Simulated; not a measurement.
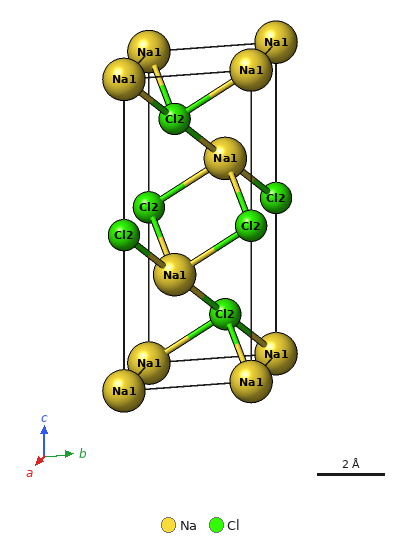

**Figure 1.** The structure (ball-and-stick view of the cell 3 times as large as that of the calculation, set on its symmetry axes, seen slightly off an axis; atoms are numbered from 1 in the order of the input). Near neighbours in the crystal (not all of them lie inside the picture): Na has 6 Cl at 2.83 Å; Cl has 6 Na at 2.83 Å.

## Run report: NaCl, band-structure calculation

- system: NaCl (R-3m, 2 atoms in the cell)
- method: DFT, PBE, plane waves, PAW, no spin polarisation

The structure was built on a prototype by a generator. The geometry comes from this level: r2SCAN (a point of a series of strains). It belongs to a series of runs on one base structure; here: epitaxial_111 strain +2.0%. Figures and captions count atoms from 1; the log counts them from 0 in places.

**Output**
```
scf.n_extra_bands = 4 over 8 filled bands (N_el = 16.0): the run solves 12 bands
Engine: dft, aarch64-unknown-linux-gnu
Pseudopotentials: kind: paw
Pseudopotential: Na, paw, valence charge 9, recommended cutoff 420 eV (normal), Na.paw
Pseudopotential: Cl, paw, valence charge 7, recommended cutoff 420 eV (normal), Cl.paw
Functional definition: PBE
  parameter kappa = 0.804
  parameter beta = 0.06672455060314922
  exchange = pbe_x(kappa = kappa, mu = beta*pi^2/3)
  correlation = pbe_c(beta = beta)
Crystal: 2 atoms, lattice volume = 45.106 Å³
Basis set: ecut = 420 eV, 887 PW (Γ), exchange–correlation on 54×54×54 points (8 copies of the dense FFT grid, shifted against one another)
Bands: 12, of which v1, the nominal top of the filled ones, is band 8 counted from 1 (7 counted from 0)
Symmetry: 12 space group operations
Space group: R-3m (ITA 166), of the structure as read, at distance tolerance 3.6e-5 Å
k-points: 65 of 512
Non-local potential: Na, projectors of the file, l = 0: 3, l = 1: 2, l = 2: 1
Non-local potential: Cl, projectors of the file, l = 0: 2, l = 1: 2, l = 2: 2
PAW form: soft (Blöchl's): semilocal exchange-correlation on the pseudo side does not see the compensation charge
PAW one-centre angular grid: Na, 110 points (default); XC on 64 Gauss nodes
PAW one-centre angular grid: Cl, 110 points (default); XC on 64 Gauss nodes
Initial density: superposition of atomic densities (neutral atoms: chi_scale 0, normalization atom), corrected by the library's trained network
Initial wavefunctions: pseudopotential atomic-orbital guess
Functional: x = pbe(κ = 0.804, μ = 0.2195149727645171), c = pbe(β = 0.06672455060314922)
SCF iter   1: F=—  HF=-2569.550346 eV  |F-HF|=—  |Δ(HF+E_count)|=         —  Δρ=9.40e-4  dr2=5.60e-4  ethr=1.77e-3  ⟨swp⟩=6.0  Hψ=4573  notcnv=0
preconditioner: auto → none  [insulator: Δε(μ)=4.993 eV  Ē_g=20.914 eV  σ=0.020 eV  W_gap=1.00  n_scr=14 (ndim 8)  ℏωp=20.7 eV  f_vac=0.032  D(μ)=0.00/eV (n_scr^D=0)  ε∞_Penn≈2.0]
SCF iter   2: F=—  HF=-2569.550452 eV  |F-HF|=—  |Δ(HF+E_count)|=   1.06e-4  Δρ=1.06e-3  dr2=7.70e-4  ethr=3.50e-6  ⟨swp⟩=2.0  Hψ=1879  notcnv=0
SCF iter   3: F=—  HF=-2569.550247 eV  |F-HF|=—  |Δ(HF+E_count)|=   2.05e-4  Δρ=5.27e-4  dr2=1.97e-4  ethr=3.50e-6  ⟨swp⟩=2.0  Hψ=887  notcnv=0
SCF iter   4: F=—  HF=-2569.550187 eV  |F-HF|=—  |Δ(HF+E_count)|=   5.92e-5  Δρ=2.00e-4  dr2=2.90e-5  ethr=1.23e-6  ⟨swp⟩=2.3  Hψ=938  notcnv=0
SCF iter   5: F=—  HF=-2569.550211 eV  |F-HF|=—  |Δ(HF+E_count)|=   2.41e-5  Δρ=5.17e-5  dr2=1.93e-6  ethr=1.81e-7  ⟨swp⟩=2.0  Hψ=980  notcnv=0
SCF iter   6: F=—  HF=-2569.550211 eV  |F-HF|=—  |Δ(HF+E_count)|=   5.05e-7  Δρ=1.92e-5  dr2=2.61e-7  ethr=1.20e-8  ⟨swp⟩=2.0  Hψ=958  notcnv=0
SCF iter   7: F=-2569.550211 eV  HF=-2569.550211 eV  |F-HF|=3.93e-8  |Δ(HF+E_count)|=   6.80e-8  Δρ=8.66e-6  dr2=5.41e-8  ethr=6.25e-10  ⟨swp⟩=7.3  Hψ=3791  notcnv=0
SCF 1 converged in 7 iterations: F = -2569.550211 eV  dr2 = 5.41e-8
  greatest PAW one-centre occupation: 0.999 electrons in one spin orbital (limit 2), on the Na atom at site 0 (counted from 0), in its partial waves of l = 0
NSCF: frozen V_eff on 6 k-points
SCF converged after 7 iterations
Free energy (F): -2569.550211 eV
Harris-Foulkes:  -2569.550211 eV  (|F-HF|=3.93e-8)
Internal energy: -2569.550211 eV  (E = F + TS)
E sigma→0 (E₀):  -2569.550211 eV
Fermi energy:    3.649539 eV
--- Per-component energies (eV) ---
  E_band       = -235.356067
  E_kinetic    = 283.038251
  E_local      = -1532.311004  (includes V_loc(G=0)·N_el)
  E_nonlocal   = 143.566147
  E_hartree    = 540.240401
  E_xc         = -147.067319
  E_vxc        = -173.351764  (∫ρ·V_xc dr)
  E_paw        = -922.541644  (= ΣΔE_a)
  E_vpaw       = -36.782151  (= ΣTr[D̂ρ^β])
  E_aug_tail   = 0.000066  (compensation charges beyond the density's cutoff)
  E_ewald      = -934.475109
  E_smearing   = -0.000000  (= −TS)
  E_closure    = -0.000000  (closes the sum)
  Σ components = -2569.550211   (vs F -2569.550211, Δ=0.00e0)
--- Forces (eV/Å), atoms counted from 1 ---
  atom   1  Na     0.00000000     0.00000000    -0.00000000
  atom   2  Cl     0.00000000     0.00000000     0.00000000
  max |Σ_I F_I| component: 5.29e-30 eV/Å
--- Stress (GPa, compression-positive) ---
        0.591822       0.276664       0.276664
        0.276664       0.591822       0.276664
        0.276664       0.276664       0.591822
  P = ⅓ Tr σ = 0.5918 GPa (5.918 kbar)
--- Band table (eV; the first three rows and the last of 65) ---
  k-point 0: bands = ["-47.8612", "-19.7751", "-19.7703", "-19.7703", "-11.5792", "1.0246", "1.0246", "1.1480", "6.1431", "11.9358", "11.9358", "12.4241"]
  k-point 1: bands = ["-47.8611", "-19.7766", "-19.7733", "-19.7705", "-11.5345", "0.6754", "0.9890", "1.0952", "6.6328", "11.4935", "12.1211", "12.5564"]
  k-point 2: bands = ["-47.8608", "-19.7853", "-19.7753", "-19.7710", "-11.4236", "-0.0375", "0.9054", "0.9982", "7.6078", "10.9750", "12.2466", "12.5764"]
  k-point 64: bands = ["-47.8603", "-19.8048", "-19.7729", "-19.7729", "-11.2232", "-0.8085", "0.7318", "0.7318", "8.2346", "11.7444", "11.7444", "11.8912"]
```

**File bands.tsv**
```
# k_distance	band_0	band_1	band_2	band_3	band_4	band_5	band_6	band_7	band_8	band_9	band_10	band_11
# fermi_ev = 3.649539
# lock_threshold_ev = 1e-6
# [0, 0, 0] at k_distance = 0.000000
# [0.5, 0, 0.5] at k_distance = 1.112253
# [0.625, 0.25, 0.625] at k_distance = 1.510145
# [0.375, 0.375, 0.75] at k_distance = 2.183105
# [0.5, 0.5, 0.5] at k_distance = 2.856064
# [0.5, 0.25, 0.75] at k_distance = 3.633131
# levels_relative_to = fermi_ev
# free_energy_ev = -2569.550211
# largest_residual_norms_ev = 6.133e-4 8.742e-4 8.813e-4 8.424e-4 8.342e-4 1.337e-3 1.086e-3 1.440e-3 7.553e-4 1.248e-3 1.099e-3 1.380e-3
0.000000	-51.510741	-23.424644	-23.419820	-23.419820	-15.228712	-2.624920	-2.624920	-2.501552	2.493602	8.286214	8.286214	8.774521
1.112253	-51.509733	-23.442418	-23.429247	-23.428051	-14.851504	-4.229213	-3.238723	-3.108611	4.890435	5.491236	8.679719	12.001515
1.510145	-51.509731	-23.441368	-23.434112	-23.425813	-14.839156	-3.970386	-3.658506	-3.130158	5.527329	6.519405	7.912134	9.944980
2.183105	-51.509731	-23.441368	-23.434112	-23.425813	-14.839156	-3.970386	-3.658506	-3.130158	5.527329	6.519405	7.912134	9.944980
2.856064	-51.509852	-23.454305	-23.422404	-23.422404	-14.872775	-4.458078	-2.917714	-2.917714	4.585017	8.094836	8.094836	8.241627
3.633131	-51.509730	-23.439098	-23.432305	-23.430248	-14.835375	-3.780107	-3.738443	-3.326064	6.166915	7.002847	7.155515	8.700519
```

**File rho_z.tsv**
```
# z_ang	rho[e/angstrom^3]
# format = dft-planar-average/11
# lattice	-0.066088033	2.792664774	2.792664774
# lattice	2.792664774	-0.066088033	2.792664774
# lattice	2.792664774	2.792664774	-0.066088033
# sites	2
# site	11	0.000000000	0.000000000	0.000000000
# site	17	2.759620757	2.759620757	2.759620757
0.000000	8.464781e-1
0.146295	7.801036e-1
0.292591	6.080827e-1
0.438886	4.002263e-1
0.585182	2.355075e-1
0.731477	1.555673e-1
0.877773	1.462489e-1
1.024068	1.735955e-1
1.170364	2.192208e-1
1.316659	2.724937e-1
1.462955	3.184450e-1
1.609250	3.458886e-1
1.755545	3.550574e-1
1.901841	3.550625e-1
2.048136	3.550625e-1
2.194432	3.550574e-1
2.340727	3.458886e-1
2.487023	3.184450e-1
2.633318	2.724937e-1
2.779614	2.192208e-1
2.925909	1.735955e-1
3.072205	1.462489e-1
3.218500	1.555673e-1
3.364795	2.355075e-1
3.511091	4.002263e-1
3.657386	6.080827e-1
3.803682	7.801036e-1
```

**File v_z.tsv**
```
# z_ang	v_es[eV]	v_tot[eV]
# format = dft-planar-average/11
# xc	pbe
# density_cutoff_ev	1680
# datasets	Na=:simpson_from_first_knot:soft	Cl=:simpson_from_first_knot:soft
# lattice	-0.066088033	2.792664774	2.792664774
# lattice	2.792664774	-0.066088033	2.792664774
# lattice	2.792664774	2.792664774	-0.066088033
# sites	2
# site	11	0.000000000	0.000000000	0.000000000
# site	17	2.759620757	2.759620757	2.759620757
0.000000	-1.604247e-1	-7.339980e0
0.146295	1.591949e-1	-7.014900e0
0.292591	1.038288e0	-6.121095e0
0.438886	2.239007e0	-4.914225e0
0.585182	3.427743e0	-3.739951e0
0.731477	4.281113e0	-2.924899e0
0.877773	4.638043e0	-2.689521e0
1.024068	4.431186e0	-3.165834e0
1.170364	3.687673e0	-4.286398e0
1.316659	2.631746e0	-5.744259e0
1.462955	1.533737e0	-7.248511e0
1.609250	5.894015e-1	-8.589089e0
1.755545	-9.500186e-2	-9.582863e0
1.901841	-4.566050e-1	-1.010035e1
2.048136	-4.566050e-1	-1.010035e1
2.194432	-9.500186e-2	-9.582863e0
2.340727	5.894015e-1	-8.589089e0
2.487023	1.533737e0	-7.248511e0
2.633318	2.631746e0	-5.744259e0
2.779614	3.687673e0	-4.286398e0
2.925909	4.431186e0	-3.165834e0
3.072205	4.638043e0	-2.689521e0
3.218500	4.281113e0	-2.924899e0
3.364795	3.427743e0	-3.739951e0
3.511091	2.239007e0	-4.914225e0
3.657386	1.038288e0	-6.121095e0
3.803682	1.591949e-1	-7.014900e0
```

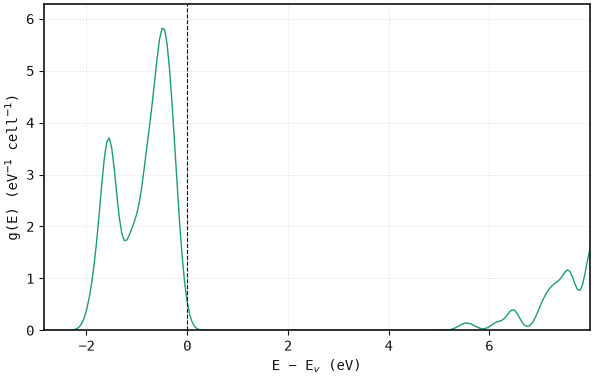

**Figure 2.** Density of states (the curve is built from the levels of the k mesh with Gaussians 0.3 eV wide, which also blur the band edges), with energies from the valence-band top. There is a gap of 5.00 eV on the k-point mesh. Small ripples come from the finite k-point mesh.

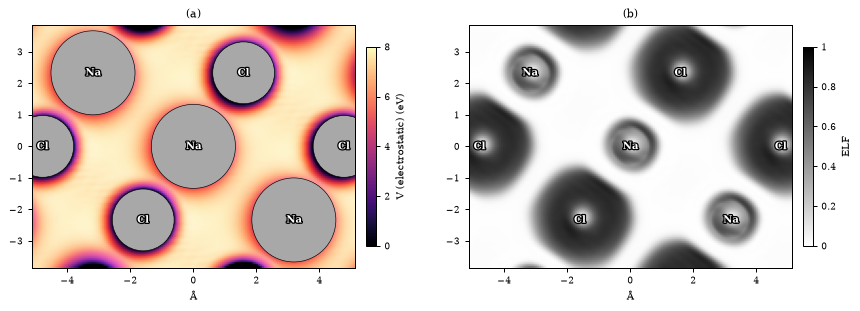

**Figure 3.** (a) electrostatic potential (local pseudopotential plus Hartree) felt by an electron; (b) ELF on the (110) plane of the conventional cell. Grey discs, where drawn, cover atomic cores. Atoms in the plane: Na and Cl. Na–Cl (2.83 Å): the ELF is about 0.40 at the midpoint, which marks ionic bonding with no shared pair. The strong features right at Na lie inside the PAW spheres (semicore, d or f shells) and say nothing about bonding. Outside the cores the potential energy rises away from the atoms and is highest about 1.8 Å from the nearest atoms; outside the discs it spans about 7 eV, and its zero is arbitrary. The plotted fields are those of the smooth pseudo-waves, so they aren't physical inside the PAW spheres.

This output came from the following input.

**Input file**
```yaml
crystal:
  lattice:
    - [-0.0660880332, 2.7926647738, 2.7926647738]
    - [2.7926647738, -0.0660880332, 2.7926647738]
    - [2.7926647738, 2.7926647738, -0.0660880332]
  atoms:
    - { symbol: Na, position: [0.0, 0.0, 0.0] }
    - { symbol: Cl, position: [0.5, 0.5, 0.5] }
kpoints:
  mp_grid: { grid: [8, 8, 8] }
  band_path:
    path:
      - [0.0, 0.0, 0.0]
      - [0.5, 0.0, 0.5]
      - [0.625, 0.25, 0.625]
      - [0.375, 0.375, 0.75]
      - [0.5, 0.5, 0.5]
      - [0.5, 0.25, 0.75]
    npoints: 1
hamiltonian:
  xc: pbe
scf:
  occupations: { method: fermi_dirac, width: 0.02 }
  n_extra_bands: 4
output:
  forces: true
  stress: true
  eigenvalues: true
  write_density: true
  write_potential: true
  elf: true
  volumetric_format: npy
```

Command:
```bash
dft run input.yaml --threads 4 --pin off --max-ram 4608MiB --backend cpu --events-out ev --progress --plain --runs-dir out
```

**Key numbers**

```tsv
quantity	value
outcome	converged
space group (tolerance 0.01 Å)	R-3m (166)
electrons treated	16
free energy	−2569.5502 eV
Fermi energy	3.650 eV
gap on the k-point mesh	5.00 eV
pressure	0.59 GPa
largest force (length of the vector)	under 0.001 eV/Å
hardware	4 threads of Arm Neoverse V1, 24 GiB of memory available, shared host
wall time	0.97 s (CPU time 3.2 s)
peak memory	0.31 GiB
```
